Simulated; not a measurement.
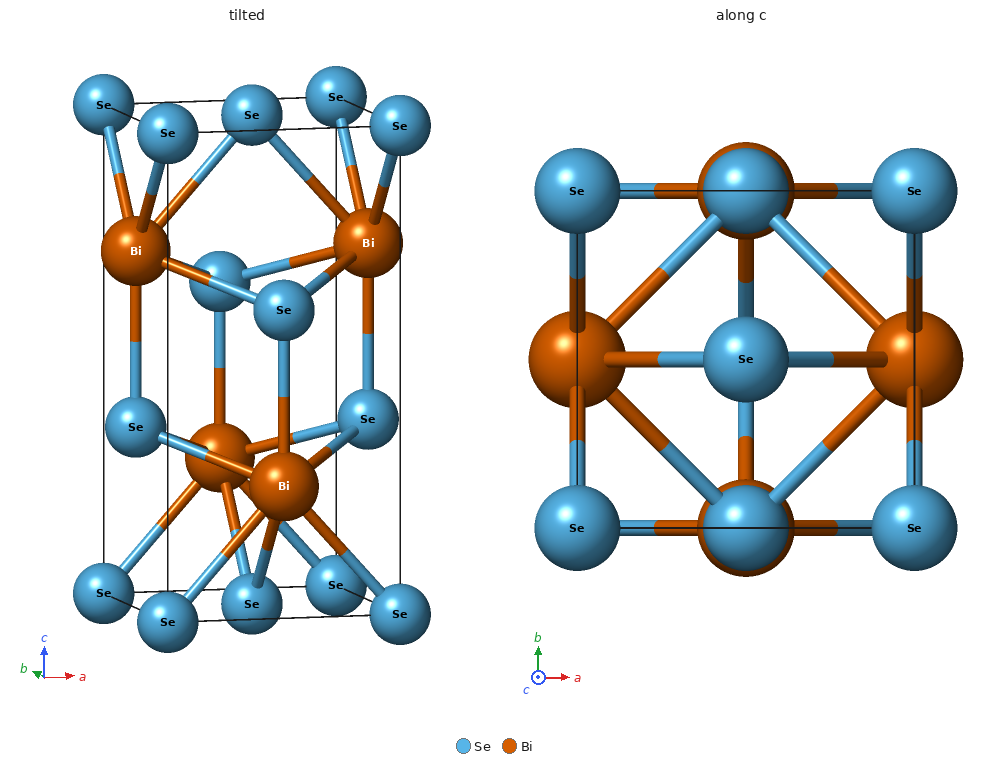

The figure gives a ball-and-stick picture of the atoms, viewed slightly off an axis and along the c axis. The outline marks the conventional unit cell. Cell: a = 4.18 Å, b = 4.18 Å, c = 8.54 Å, α = 90.00°, β = 90.00°, γ = 90.00°.

Note that this is a generated cell, made by putting these elements into a known structure type (the compound may or may not exist in this form), and that it hasn't been relaxed. It was the input of a calculation with the program.

Describe the crystal.

The stoichiometry is BiSe2. It belongs to space group P4/nmm (No. 129) and has a primitive tetragonal lattice. Content of the cell: 2 Bi, 4 Se (Z = 2). Bi is linked to nine Se at about 3.1 Å. Se takes two kinds of site: 2a with four Bi at about 3.1 Å; 2c with five Bi at about 3.1 Å. The bonds build a three-dimensional framework.

Run with an electronic-structure code, DFT, PAW plane waves, r2SCAN, spin-orbit and these settings: a 500 eV plane-wave basis, an 8×8×4 k-point grid, Fermi-Dirac smearing of 0.1 eV, no moments seeded, so the run stays non-magnetic, spinor wavefunctions.

Is the electronic structure metallic or gapped?

No gap: in this calculation bands cross the Fermi level.

What net charge does each kind of atom have (Bader)?

Bi +1.11 e; Se -0.73 to -0.39 e.

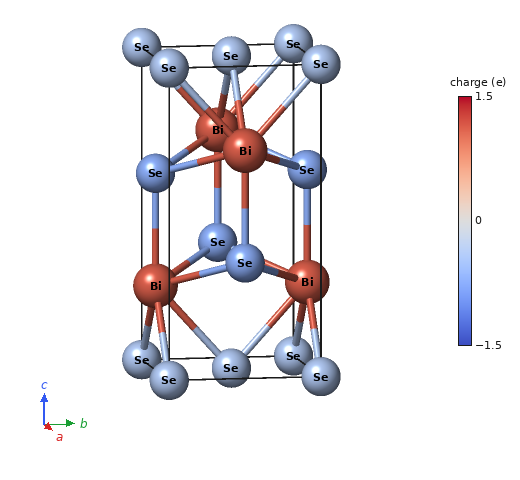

The atoms coloured by those charges. The run's cell of 6 atoms is drawn.

Is the structure relaxed at this level of theory?

No. The largest force is 0.93 eV/Å, on Bi. The pressure is 0.7 GPa. The stress isn't hydrostatic: its largest component is 2.7 GPa in size.

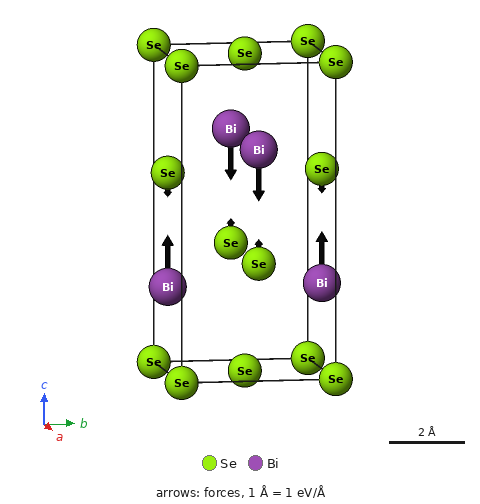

The forces as arrows. The run's cell of 6 atoms is drawn.

The run behind this (6 atoms in its input) took 3.3 min of wall time on 2 threads (processor not recorded). The program was a development build.
